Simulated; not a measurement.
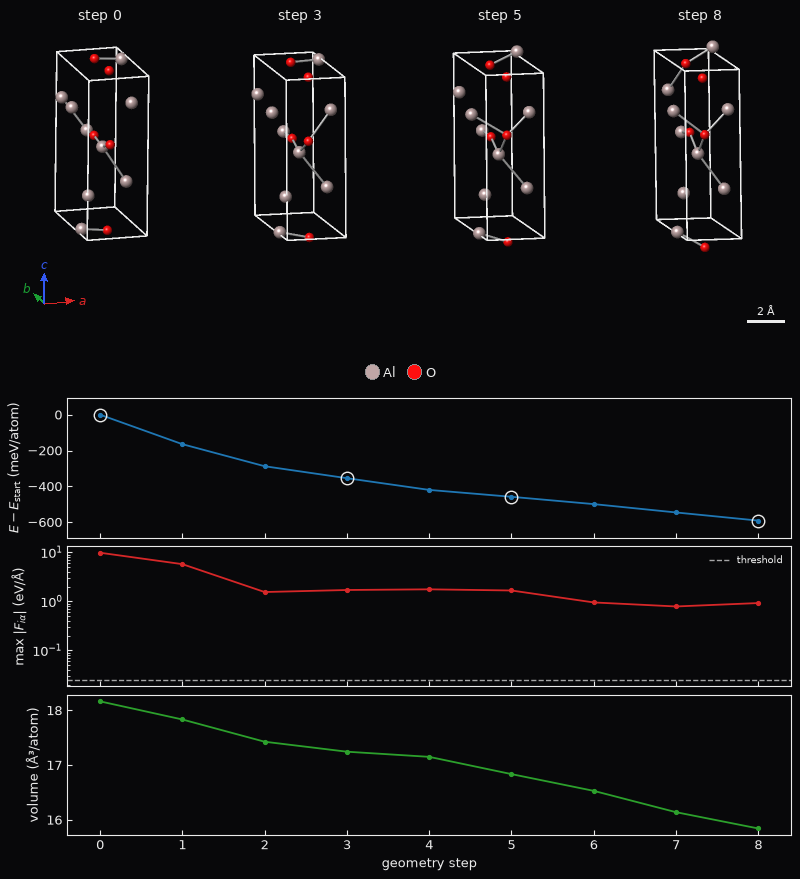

Frames of a relaxation of solid Al$_{2}$O (a generated structure, set up in P1) (coarse preliminary run), marked on the history of the run. A ball-and-stick model of the cell of the calculation, seen slightly off an axis.

The calculation used DFT PBE, scalar-relativistic, plane waves, PAW. Set-up: plane-wave cutoff 420 eV; k-point mesh 6 × 4 × 4; occupations gaussian; smearing width 0.2 eV; no spin polarisation; cell and atoms relaxed; force threshold 0.025 eV/Å; at most 60 steps.

Describe the path.

Answer. The run was cut off at its time limit before the relaxation converged, so the last structure is only a point on the way. The largest moves relative to the cell, 0.81 Å, are those of Al and O atoms. By element the largest moves are Al 0.81 Å, O 0.80 Å. Cell: a 3.430 → 3.109 Å (−9.4 %), b 6.898 → 6.236 Å (−9.6 %), c 9.220 → 9.908 Å (+7.5 %), α 92.3° → 97.1°, β 89.4° → 93.6°, γ 90.1° → 91.7°. Volume −12.8 %. Among the contacts that change: Al–O 3.497 → 2.186 Å, Al–O 3.441 → 2.357 Å, Al–O 2.932 → 1.905 Å, Al–O 3.010 → 2.301 Å. New near contacts form: Al–O (2.93 → 1.91 Å), Al–O (3.50 → 2.19 Å). Bond angles that change, for instance: O–Al–O 153.8° → 102.2°, O–Al–O 165.0° → 119.8°, Al–O–Al 165.0° → 119.8°. The space group stays P1 (No. 1). After 8 geometry steps the energy has fallen by 591 meV per atom. Largest force component: 9.8 eV/Å at the start, 0.92 eV/Å at the end. The pressure goes from 5.49 to −0.98 GPa. From step 0 to 3: an Al atom moves most (0.51 Å), volume −5.1 %, energy −355 meV per atom. From step 3 to 5: Al and O atoms move most (0.33 Å), volume −2.4 %, energy −104 meV per atom. From step 5 to 8: an Al atom moves most (0.48 Å), volume −5.9 %, energy −133 meV per atom.

```csv
step,"E − E(0), meV/atom","largest force component, eV/Å","pressure, GPa","volume, Å³/atom"
0,0.00,9.7873,5.49,18.164
1,-164.61,5.7252,2.39,17.833
2,-287.71,1.5459,0.81,17.427
3,-354.54,1.7005,0.24,17.245
4,-419.91,1.7553,-0.99,17.151
5,-458.37,1.6621,-1.58,16.835
6,-499.21,0.9482,-1.31,16.529
7,-545.79,0.7849,-0.93,16.140
8,-591.35,0.9213,-0.98,15.842
```

The PBE cell relaxation behind this (12 atoms in its input) was stopped at its time limit after 5.9 min of wall time on one thread of Arm Neoverse V1, with a peak memory of 0.58 GiB. Command: `dft run input.yaml --threads 1 --pin off --max-ram 2560MiB --backend cpu --events-out ev --progress --plain --runs-dir out`. The host was shared, so the time is rough. The program was a development build.
